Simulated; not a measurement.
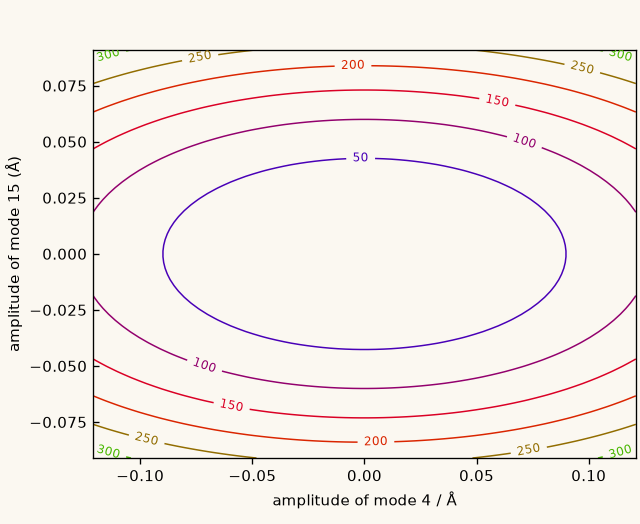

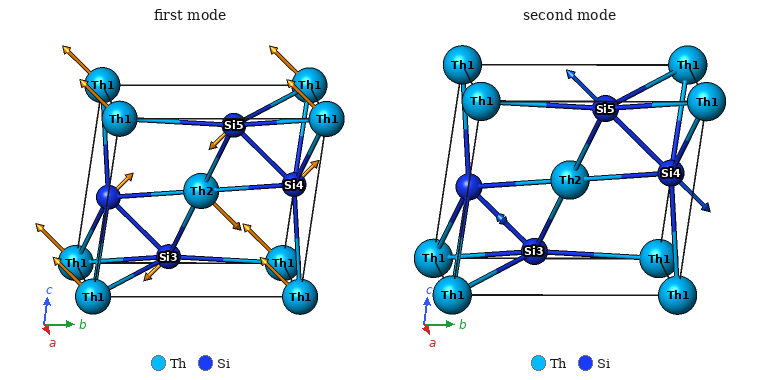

Energy landscape of ThSi₂ (P6/mmm, No. 191; 6 atoms in the cell). 
- The energy is mapped over two normal modes frozen in (zone-centre modes of the 6-atom cell of this scan, which folds in the wave vector (0, 1/2, 1/2) of the primitive cell).
- First axis: amplitude of mode 4 (82 cm⁻¹), largest displacement. Second axis: amplitude of mode 15 (362 cm⁻¹), largest displacement.
- Nothing is relaxed (the cell and all other modes fixed).
- Grid: 11 × 11 points; 36 points were computed and 85 follow by symmetry.
- Points are written as (first, second).
- Energies are in meV per cell, from the lowest grid point.
- All numbers below come from DFT PBEsol, scalar-relativistic, plane waves, PAW. Settings: cutoff 420 eV, k-mesh 12×12×12, gaussian smearing 0.15 eV, no spin polarisation.

In the figure: contour lines labelled in meV. Between grid points the surface is interpolated. The second picture is the structure at the lowest point

Describe this landscape.

Answer. The lowest grid point is at (0.000 Å, 0.000 Å). No other kind of well shows on this grid. The highest grid point, (−0.121 Å, −0.091 Å), lies 322 meV above the lowest.

The values on the grid:

```
second ↓, first →  −0.121  −0.097  −0.073  −0.048  −0.024  0.000  0.024  0.048  0.073  0.097  0.121
            0.091     322     291     267     250     240    236    240    250    267    291    322
            0.073     236     205     180     163     152    149    152    163    180    205    236
            0.055     172     139     115      97      86     83     86     97    115    139    172
            0.036     126      94      69      51      40     36     40     51     69     94    126
            0.018     100      67      42      23      13      9     13     23     42     67    100
            0.000      91      58      33      14       4      0      4     14     33     58     91
           −0.018     100      67      42      23      13      9     13     23     42     67    100
           −0.036     126      94      69      51      40     36     40     51     69     94    126
           −0.055     172     139     115      97      86     83     86     97    115    139    172
           −0.073     236     205     180     163     152    149    152    163    180    205    236
           −0.091     322     291     267     250     240    236    240    250    267    291    322
```

Each point was launched as `dft run input.yaml --threads 4 --pin off --max-ram 10240MiB --backend cpu --events-out ev --progress --plain --runs-dir out`. Time for the 36 points that were run: 12 min on 4 threads of Arm Neoverse V2, with other jobs on the host.
